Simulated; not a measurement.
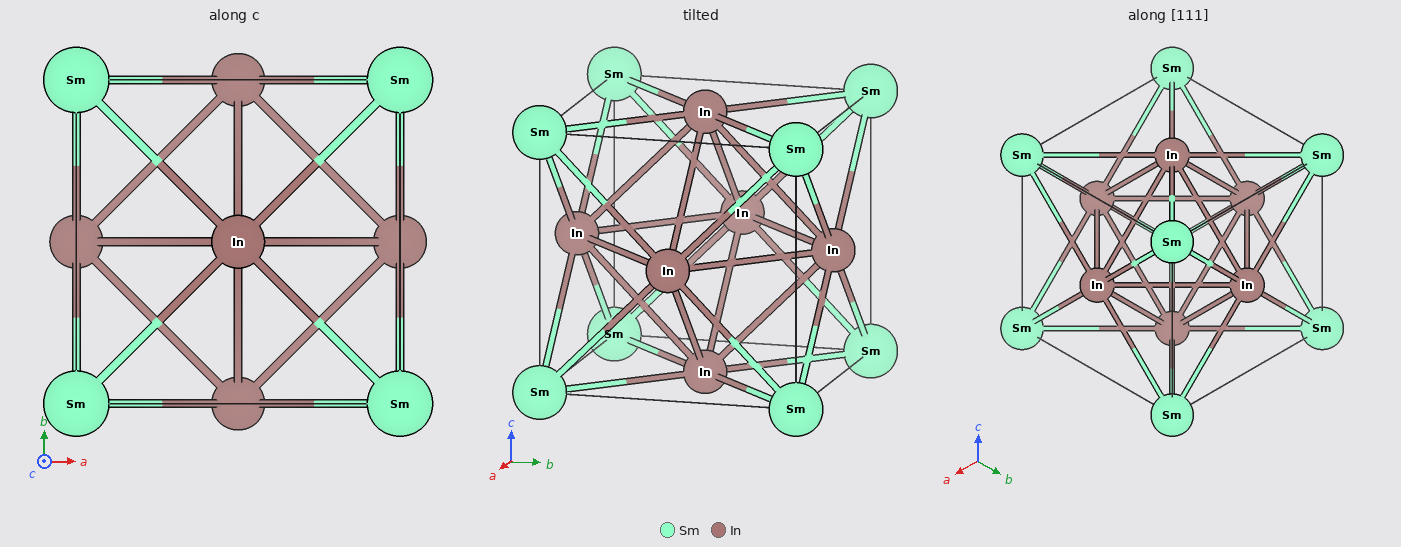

An orthographic ball-and-stick view of the structure, along the c axis, slightly off an axis and along [111]. One conventional unit cell is framed, with atoms on its boundary repeated.

Lattice parameters: a = 4.62 Å, b = 4.62 Å, c = 4.62 Å, α = 90.00°, β = 90.00°, γ = 90.00°.

A stick is drawn for In–In up to 3.46 Å, In–Sm up to 3.66 Å (cut-off distances).

### Which compound is drawn?

SmIn3. The cell holds 1 Sm, 3 In, counting shared atoms by their share.

### State the space group and its number.

Pm-3m (No. 221), with Sm on 1a and In on 3c.

### What is the name of this structure type?

Cu₃Au (L1₂) type.

### How do the bonded atoms link up through the crystal?

The bonds build a three-dimensional framework.

Its origin is a structure type known for this compound. Earlier steps of the study, as a rule a relaxation of our own, may have changed the cell and positions, so they can lie some per cent off the listed ones. It was run through an electronic-structure code as a DFT input.

At this level of theory the run's own cell isn't at rest (compressed, at 5 GPa), so its distances can differ from those at equilibrium, the more so the softer the solid.

The PBE+U single point behind this (4 atoms in its input) took 7.1 s of wall time on 4 threads of Arm Neoverse V1, with a peak memory of 0.64 GiB. The command was `dft run input.yaml --threads 4 --pin off --max-ram 9216MiB --backend cpu --events-out ev --progress --plain --runs-dir out`. The host was shared, and the program was a development build.
